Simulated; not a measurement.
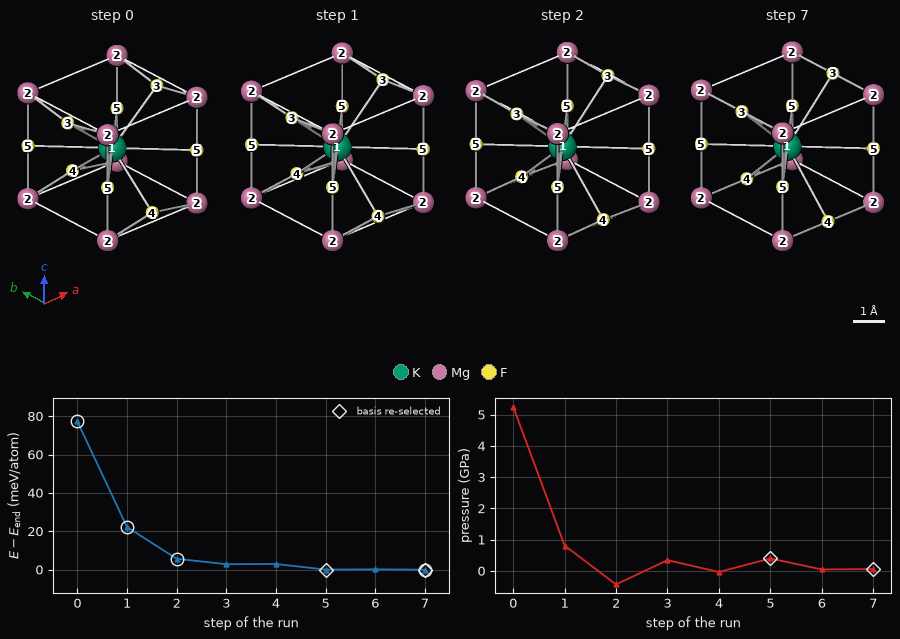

Frames of a relaxation of a crystal of KMgF3 (a generated structure, set up in P-4m2) (coarse preliminary run), marked on the history of the run. Style: ball-and-stick. Shown: the cell of the calculation, from a free direction.

These are results of DFT PBE, scalar-relativistic, plane waves, PAW, not measurements.

Input file:
```yaml
crystal:
  lattice:
    - [3.9757621, 0.0, 0.0]
    - [0.0, 3.9757621, 0.0]
    - [0.0, 0.0, 3.98388034]
  atoms:
    - { symbol: K, position: [0.5, 0.5, 0.5] }
    - { symbol: Mg, position: [0.0, 0.0, 0.0] }
    - { symbol: F, position: [0.0, 0.5, 0.91202644] }
    - { symbol: F, position: [0.5, 0.0, 0.08797356] }
    - { symbol: F, position: [0.0, 0.0, 0.5] }
basis:
  ecutwfc: 420
kpoints:
  mp_grid: { grid: [4, 4, 4] }
hamiltonian:
  xc: pbe
scf:
  occupations: { method: gaussian, width: 0.1 }
  lower_state_search: "off"
output:
  forces: true
  stress: true
  eigenvalues: true
relax:
  adjacent_minimum: "off"
  f_tol: 0.04
  max_steps: 70
  cell: { stress_tol: 0.4 }
```

Launched with:
```bash
dft run input.yaml --threads 1 --pin off --max-ram 2560MiB --backend cpu --events-out ev --progress --plain --runs-dir out
```

### Describe the path.

The largest moves relative to the cell, 0.36 Å, are those of F3 and F4. F3 goes along +c. K and Mg stay in place. The volume changes by +5.7 %, with a = b 3.976 → 4.053 Å (+1.9 %), c 3.984 → 4.054 Å (+1.8 %). Near-neighbour distances that change, for instance: K1–F3 2.578 → 2.866 Å, K1–F3 (another image) 3.072 → 2.866 Å, K1–F5 2.811 → 2.866 Å, Mg2–F5 1.992 → 2.027 Å. Bond angles that change, for instance: Mg2–F3–Mg2 160.0° → 180.0°, F3–Mg2–F3 160.0° → 180.0°, K1–F3–K1 100.9° → 90.0°. The space group (tolerance 0.01 Å) goes from P-4m2 (No. 115) to Pm-3m (No. 221). Over 5 accepted moves (7 points after the start) the energy falls by 77.2 meV per atom. Largest force component: 1.1 eV/Å at the start, 0.00014 eV/Å at the end. Pressure: 5.26 GPa at the start and 0.06 GPa at the end. The SCF was repeated twice at an unchanged geometry on a basis and grid sized afresh for the cell, which shifted the energy by 2.9 meV per atom at most. Cost: 41 s on 1 thread of Arm Neoverse N1 (shared host), peak memory 0.33 GiB. Energy changes below include the shifts from bases selected anew. From step 0 to 1: F atoms move most (0.16 Å), volume +4.4 %, energy −55.0 meV per atom. From step 1 to 2: F atoms move most (0.13 Å), volume +1.3 %, energy −16.5 meV per atom. From step 2 to 7: F atoms move most (0.07 Å), energy −5.7 meV per atom.
